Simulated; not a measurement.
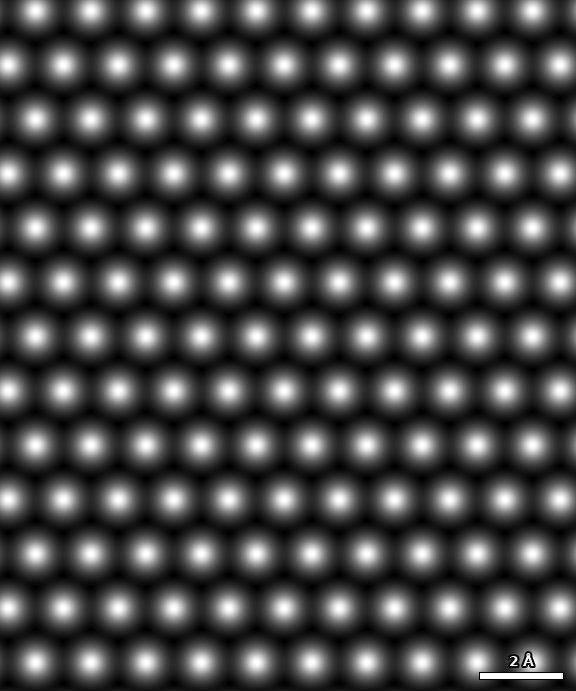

Map of the projected electrostatic potential of Nb (Fddd, No. 70) along [001]. Computed as the sum of neutral-atom potentials (tabulated electron scattering factors, B = 0.5 Å²) projected along the beam and smoothed by 0.25 Å; brighter is more positive. The display is stretched by a gamma of 0.6; percentages refer to the linear signal. Atomic positions: the geometry relaxed with the program, DFT, PBEsol, plane waves (420 eV) with PAW, scalar-relativistic; the starting structure was generated, so it need not be a known form of this composition.

### Describe what the image shows.

The columns repeat on a centred rectangular net of 1.36 × 2.68 Å (plane group c2mm). All columns are alike (Nb). The shortest distance between visible columns is 1.36 Å in projection. Along the beam the structure repeats every 9.77 Å (by the cell; the image doesn't show it).

Time and hardware: the PBEsol relaxation behind this (2 atoms in its input) took 2.5 min of wall time on 2 threads (processor not recorded). The program was a development build.
